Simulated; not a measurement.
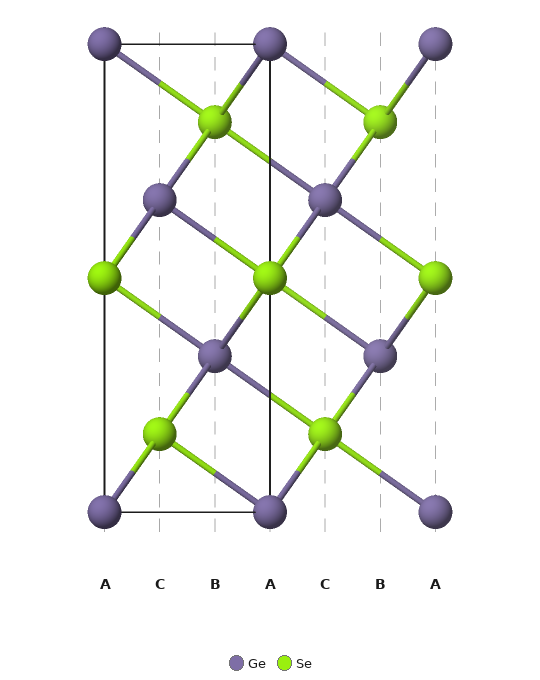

The picture looks along a close-packed row of the hexagonal mesh; [111] points upwards. The dashed lines mark the three columns A (0, 0), B (1/3, 2/3) and C (2/3, 1/3). The box is the hexagonal cell of the face-centred cubic lattice. The sequence starts with the first layer at or above the cell's origin.

GeSe (space group Fm-3m, No. 225). Coordinates: the input geometry of an electronic-structure calculation (not necessarily at equilibrium); the starting structure was generated, so it need not be a known form of this composition.

### Give the sequence of layers in one repeat, with element and column.

Ge(A) – Se(C) – Ge(B) – Se(A) – Ge(C) – Se(B) (six layers in 9.74 Å).

### How are the Se layers alone stacked?

Se layers alone: CAB, the cubic close-packed type.

### Which positions between or in the Se layers do the other atoms fill?

Ge: three octahedral sites in each hexagonal cell.

Heights of the layers:

```json
{"layer": "1", "atoms (column)": "Ge(A)", "height (Å)": "0.00", "to next (Å)": "1.62"}
{"layer": "2", "atoms (column)": "Se(C)", "height (Å)": "1.62", "to next (Å)": "1.62"}
{"layer": "3", "atoms (column)": "Ge(B)", "height (Å)": "3.25", "to next (Å)": "1.62"}
{"layer": "4", "atoms (column)": "Se(A)", "height (Å)": "4.87", "to next (Å)": "1.62"}
{"layer": "5", "atoms (column)": "Ge(C)", "height (Å)": "6.49", "to next (Å)": "1.62"}
{"layer": "6", "atoms (column)": "Se(B)", "height (Å)": "8.11", "to next (Å)": "1.62"}
```

The HSE06 single point behind this (2 atoms in its input) took 10 s of wall time on 4 threads of Arm Neoverse N1. Command: `dft run input.yaml --threads 4 --pin off --max-ram 3686MiB --backend cpu --events-out ev --progress --plain --runs-dir out`. The host was shared with other jobs. The program was a development build.
